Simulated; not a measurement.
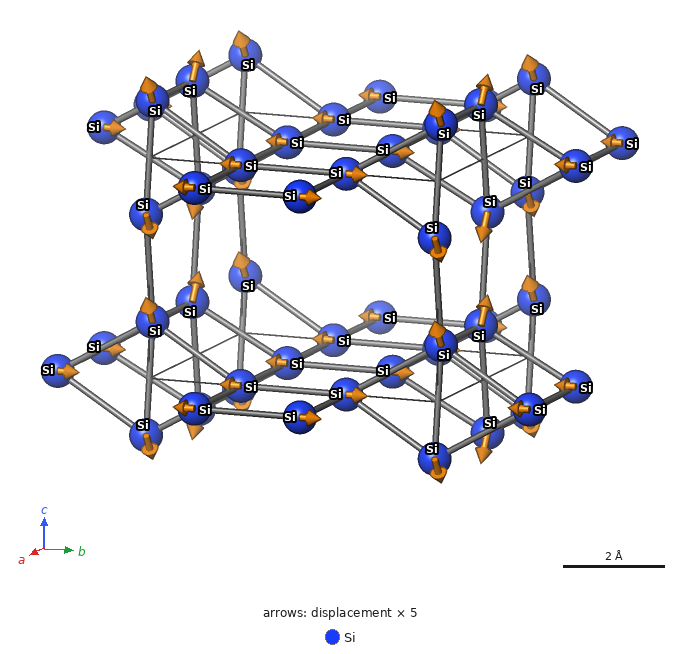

This is a relaxation of solid Si (a generated structure, set up in Pmma) (coarse preliminary run). The starting structure is drawn; orange arrows show the displacements (the part carried along by the change of the cell is left out), magnified 5 times.

Style: ball-and-stick. Shown: the cell of the calculation, slightly off an axis.

Computed with DFT PBE, scalar-relativistic, plane waves, PAW.

Input
```yaml
crystal:
  lattice:
    - [4.88591933, 0.0, 0.0]
    - [0.0, 6.19949227, 0.0]
    - [0.0, 0.0, 4.48176761]
  atoms:
    - { symbol: Si, position: [0.46495637, 0.0, 0.74996644] }
    - { symbol: Si, position: [0.03504363, 0.0, 0.74996644] }
    - { symbol: Si, position: [0.53504363, 0.0, 0.25003356] }
    - { symbol: Si, position: [0.96495637, 0.0, 0.25003356] }
    - { symbol: Si, position: [0.0, 0.31719465, 0.0] }
    - { symbol: Si, position: [0.5, 0.68280535, 0.0] }
    - { symbol: Si, position: [0.0, 0.68280535, 0.0] }
    - { symbol: Si, position: [0.5, 0.31719465, 0.0] }
basis:
  ecutwfc: 420
kpoints:
  mp_grid: { grid: [4, 4, 4] }
hamiltonian:
  xc: pbe
scf:
  occupations: { method: gaussian, width: 0.1 }
  lower_state_search: "off"
output:
  forces: true
  stress: true
  eigenvalues: true
relax:
  adjacent_minimum: "off"
  f_tol: 0.04
  max_steps: 70
  cell: { stress_tol: 0.4 }
```

Command:
```bash
dft run input.yaml --threads 1 --pin off --max-ram 2560MiB --backend cpu --events-out ev --progress --plain --runs-dir out
```

**What happened in the run?**

The largest moves relative to the cell, 0.14 Å, are those of Si1, Si2, Si3 and Si4. Si4 goes along [1 0 2]. The volume changes by +29.5 %, with a 4.886 → 5.339 Å (+9.3 %), b 6.199 → 6.384 Å (+3.0 %), c 4.482 → 5.158 Å (+15.1 %). Some distances before and after: Si1–Si3 2.267 → 2.819 Å, Si1–Si2 2.101 → 2.440 Å, Si5–Si7 2.267 → 2.525 Å, Si5–Si8 2.443 → 2.670 Å. Among the angles between lasting bonds that change: Si2–Si5–Si4 59.9° → 72.3°, Si6–Si1–Si8 120.1° → 107.7°, Si3–Si1–Si6 118.5° → 125.5°. The space group stays Pmma (No. 51). Over 7 accepted moves (9 points after the start) the energy falls by 3.043 eV per cell of the calculation. The largest force component goes from 2.8 to 0.038 eV/Å. Pressure: 28.01 GPa at the start and 0.17 GPa at the end. The line search rejected the trial step at point 5 of the run, counted from 0. At 1 point the geometry stayed and the basis and grid were re-selected for the new cell (energy shift of 30.5 meV per cell of the calculation at most each time). Cost: 70 s on 1 thread of Arm Neoverse V1, on a shared host, peak memory 0.4 GiB.
